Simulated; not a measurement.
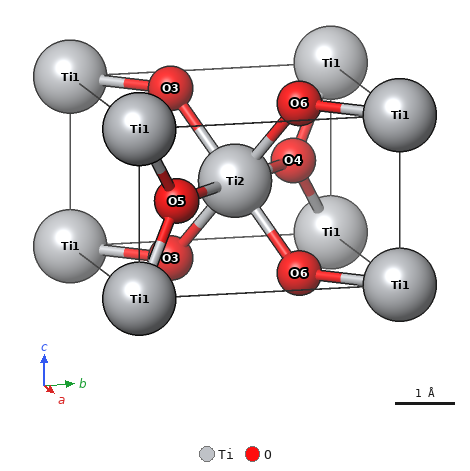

The input geometry (ball-and-stick view of the cell of the calculation, seen slightly off an axis; atoms are numbered from 1 in the order of the input). Near neighbours in the crystal (not all of them lie inside the picture): Ti has 6 O at 1.95 to 1.98 Å; O has 3 Ti at 1.95 to 1.98 Å.

**Run report: TiO2, band-structure calculation**

System: TiO2 (P4₂/mnm, 6 atoms in the cell).
Method: DFT, PBE, plane waves, PAW, no spin polarisation.

The structure was built on a prototype by a generator. The geometry comes from this level: r2SCAN. Figures and captions count atoms from 1; the log counts them from 0 in places.

## Input file
```yaml
crystal:
  lattice:
    - [4.5968534828, 0.0, 0.0]
    - [0.0, 4.5968534828, 0.0]
    - [0.0, 0.0, 2.9534912833]
  atoms:
    - { symbol: Ti, position: [0.0, 0.0, 0.0] }
    - { symbol: Ti, position: [0.5, 0.5, 0.5] }
    - { symbol: O, position: [0.3046432215, 0.3046432215, 0.0] }
    - { symbol: O, position: [0.1953567785, 0.8046432215, 0.5] }
    - { symbol: O, position: [0.8046432215, 0.1953567785, 0.5] }
    - { symbol: O, position: [0.6953567785, 0.6953567785, 0.0] }
kpoints:
  mp_grid: { grid: [6, 6, 8] }
  band_path:
    path:
      - [[0.0, 0.0, 0.0], [3.703119602181e-53, 0.5, 1.168587671685e-35], [0.5, 0.5, 3.21235080676e-35], [0.0, 0.0, 0.0], [9.177236743663e-52, 1.819104074655e-51, 0.5], [9.177236743663e-52, 0.5, 0.5], [0.5, 0.5, 0.5], [9.177236743663e-52, 1.819104074655e-51, 0.5]]
      - [[3.703119602181e-53, 0.5, 1.168587671685e-35], [9.177236743663e-52, 0.5, 0.5]]
      - [[0.5, 0.5, 3.21235080676e-35], [0.5, 0.5, 0.5]]
    npoints: 10
hamiltonian:
  xc: pbe
scf:
  occupations: { method: fermi_dirac, width: 0.02 }
  n_extra_bands: 5
output:
  forces: true
  stress: true
  eigenvalues: true
```

Machine: 4 threads of Arm Neoverse V1, 24 GiB of memory available, shared host.

Run as:
```bash
dft run input.yaml --threads 4 --pin off --max-ram 7372MiB --backend cpu --events-out ev --progress --plain --runs-dir out
```

## Log
```
scf.n_extra_bands = 5 over 24 filled bands (N_el = 48.0): the run solves 29 bands
Engine: dft, aarch64-unknown-linux-gnu
Pseudopotentials: kind: paw
Pseudopotential: Ti, paw, valence charge 12, recommended cutoff 420 eV (normal), Ti.paw
Pseudopotential: O, paw, valence charge 6, recommended cutoff 420 eV (normal), O.paw
Functional definition: PBE
  parameter kappa = 0.804
  parameter beta = 0.06672455060314922
  exchange = pbe_x(kappa = kappa, mu = beta*pi^2/3)
  correlation = pbe_c(beta = beta)
Crystal: 6 atoms, lattice volume = 62.410 Å³
Basis set: ecut = 420 eV, 1217 PW (Γ), exchange–correlation on 64×64×40 points (8 copies of the dense FFT grid, shifted against one another)
Bands: 29, of which v1, the nominal top of the filled ones, is band 24 counted from 1 (23 counted from 0)
Symmetry: 16 space group operations
Space group: P42/mnm (ITA 136), of the structure as read, at distance tolerance 4.0e-5 Å
k-points: 50 of 288
Non-local potential: Ti, projectors of the file, l = 0: 3, l = 1: 2, l = 2: 3, l = 3: 1
Non-local potential: O, projectors of the file, l = 0: 2, l = 1: 2, l = 2: 1
PAW form: soft (Blöchl's): semilocal exchange-correlation on the pseudo side does not see the compensation charge
PAW one-centre angular grid: Ti, 590 points (default); XC on 64 Gauss nodes
PAW one-centre angular grid: O, 110 points (default); XC on 64 Gauss nodes
Initial density: superposition of atomic densities (neutral atoms: chi_scale 0, normalization atom), corrected by the library's trained network
Initial wavefunctions: pseudopotential atomic-orbital guess
Functional: x = pbe(κ = 0.804, μ = 0.2195149727645171), c = pbe(β = 0.06672455060314922)
SCF iter   1: F=—  HF=-7277.280340 eV  |F-HF|=—  |Δ(HF+E_count)|=         —  Δρ=2.17e-3  dr2=1.83e-3  ethr=1.77e-3  ⟨swp⟩=5.7  Hψ=6004  notcnv=0
preconditioner: auto → Resta (q_TF=auto, 2.611 Å⁻¹)  ε∞=9.2  [insulator: Δε(μ)=1.867 eV  Ē_g=9.264 eV  σ=0.020 eV  W_gap=1.00  n_scr=18 (ndim 8)  ℏωp=26.6 eV  f_vac=0.018  D(μ)=0.00/eV (n_scr^D=0)  ε∞_Penn≈9.2]
SCF iter   2: F=—  HF=-7277.281029 eV  |F-HF|=—  |Δ(HF+E_count)|=   6.89e-4  Δρ=1.30e-3  dr2=5.53e-4  ethr=3.82e-6  ⟨swp⟩=2.6  Hψ=2905  notcnv=0  defer=50
SCF iter   3: F=—  HF=-7277.281271 eV  |F-HF|=—  |Δ(HF+E_count)|=   2.42e-4  Δρ=6.40e-4  dr2=1.49e-4  ethr=1.15e-6  ⟨swp⟩=2.0  Hψ=2198  notcnv=0  defer=50
SCF iter   4: F=—  HF=-7277.281416 eV  |F-HF|=—  |Δ(HF+E_count)|=   1.46e-4  Δρ=2.17e-4  dr2=2.24e-5  ethr=3.10e-7  ⟨swp⟩=2.4  Hψ=2059  notcnv=0  defer=50
SCF iter   5: F=—  HF=-7277.281421 eV  |F-HF|=—  |Δ(HF+E_count)|=   5.00e-6  Δρ=4.23e-5  dr2=1.25e-6  ethr=4.66e-8  ⟨swp⟩=2.0  Hψ=2002  notcnv=0  defer=50
SCF iter   6: F=-7277.281422 eV  HF=-7277.281422 eV  |F-HF|=2.95e-8  |Δ(HF+E_count)|=   5.11e-7  Δρ=8.18e-6  dr2=6.44e-8  ethr=2.08e-10  ⟨swp⟩=6.1  Hψ=6559  notcnv=0
SCF 1 converged in 6 iterations: F = -7277.281422 eV  dr2 = 6.44e-8
  greatest PAW one-centre occupation: 0.999 electrons in one spin orbital (limit 2), on the Ti atom at site 1 (counted from 0), in its partial waves of l = 0
NSCF: frozen V_eff on 93 k-points
SCF converged after 6 iterations
Free energy (F): -7277.281422 eV
Harris-Foulkes:  -7277.281422 eV  (|F-HF|=2.95e-8)
Internal energy: -7277.281422 eV  (E = F + TS)
E sigma→0 (E₀):  -7277.281422 eV
Fermi energy:    10.073439 eV
--- Per-component energies (eV) ---
  E_band       = -390.805784
  E_kinetic    = 1247.428975
  E_local      = -3085.958223  (includes V_loc(G=0)·N_el)
  E_nonlocal   = 196.435116
  E_hartree    = 1175.624223
  E_xc         = -492.919208
  E_vxc        = -624.297780  (∫ρ·V_xc dr)
  E_paw        = -2721.981361  (= ΣΔE_a)
  E_vpaw       = -475.662892  (= ΣTr[D̂ρ^β])
  E_aug_tail   = 0.010095  (compensation charges beyond the density's cutoff)
  E_ewald      = -3595.921040
  E_smearing   = -0.000000  (= −TS)
  E_closure    = -0.000000  (closes the sum)
  Σ components = -7277.281422   (vs F -7277.281422, Δ=0.00e0)
--- Forces (eV/Å), atoms counted from 1 ---
  atom   1  Ti     0.00000000    -0.00000000    -0.00000000
  atom   2  Ti     0.00000000    -0.00000000    -0.00000000
  atom   3  O     -0.03886405    -0.03886405    -0.00000000
  atom   4  O      0.03886405    -0.03886405     0.00000000
  atom   5  O     -0.03886405     0.03886405    -0.00000000
  atom   6  O      0.03886405     0.03886405     0.00000000
  max |Σ_I F_I| component: 1.39e-17 eV/Å
--- Stress (GPa, compression-positive) ---
        5.287906       0.000000       0.000000
        0.000000       5.287906       0.000000
        0.000000       0.000000       5.037914
  P = ⅓ Tr σ = 5.2046 GPa (52.046 kbar)
--- Band table (eV; the first three rows and the last of 50) ---
  k-point 0: bands = ["-47.7166", "-47.6995", "-24.0375", "-24.0375", "-23.8708", "-23.8708", "-23.8294", "-23.7947", "-9.0700", "-7.9010", "-7.1584", "-7.1584", "3.3747", "3.7879", "4.2224", "5.3202", "5.3202", "6.5868", "6.5868", "7.1722", "8.4433", "8.6914", "8.6914", "9.1362", "11.0240", "11.3203", "11.5652", "11.6584", "11.6584"]
  k-point 1: bands = ["-47.7099", "-47.6941", "-24.0200", "-24.0200", "-23.8969", "-23.8677", "-23.8677", "-23.8658", "-8.9069", "-7.8085", "-7.2355", "-7.2355", "3.6013", "3.9589", "4.4024", "5.1522", "5.1522", "6.7127", "6.8968", "6.8968", "7.8198", "8.3829", "8.3829", "9.0588", "11.3924", "11.4636", "11.4656", "11.8556", "11.8556"]
  k-point 2: bands = ["-47.6934", "-47.6813", "-24.0566", "-24.0344", "-23.9755", "-23.9755", "-23.8621", "-23.8621", "-8.4854", "-7.6073", "-7.4208", "-7.4208", "4.1777", "4.3719", "4.9279", "5.0352", "5.0352", "5.8210", "6.6894", "7.3642", "7.3642", "7.6565", "7.6565", "8.6754", "11.3841", "11.7056", "11.9902", "12.2872", "12.2872"]
  k-point 49: bands = ["-47.6665", "-47.6665", "-24.2691", "-24.2691", "-23.8948", "-23.8948", "-23.8749", "-23.8749", "-7.7724", "-7.7724", "-7.4813", "-7.4813", "4.4226", "4.4226", "4.5811", "4.5811", "5.6124", "5.6124", "6.4049", "6.4049", "7.8570", "7.8570", "8.4660", "8.4660", "11.7502", "11.7502", "12.3679", "12.3679", "12.3837"]
```

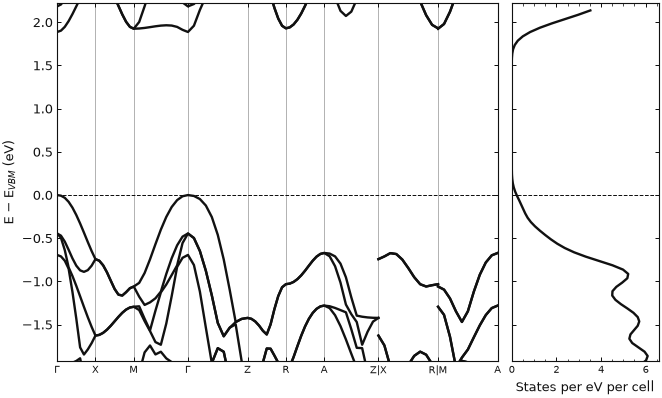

Band structure along Γ–X–M–Γ–Z–R–A–Z|X–R|M–A and density of states (the curve is built from the levels of the k mesh with Gaussians 0.3 eV wide, which also blur the band edges), with energies from the valence-band top. There is a gap of 1.89 eV on this path, direct, at Γ.

## Results in brief

```json
{"quantity": "outcome", "value": "converged"}
{"quantity": "space group (tolerance 0.01 Å)", "value": "P4₂/mnm (136)"}
{"quantity": "electrons treated", "value": "48"}
{"quantity": "free energy", "value": "−7277.2814 eV"}
{"quantity": "Fermi energy", "value": "10.073 eV"}
{"quantity": "gap on the k-point mesh", "value": "1.89 eV"}
{"quantity": "pressure", "value": "5.20 GPa"}
{"quantity": "largest force (length of the vector)", "value": "0.055 eV/Å"}
{"quantity": "wall time", "value": "2.4 s (CPU time 8.7 s)"}
{"quantity": "peak memory", "value": "0.39 GiB"}
```

## Remarks

The cell is under a pressure of 5.2 GPa at this level, so it is not at its volume of zero pressure.
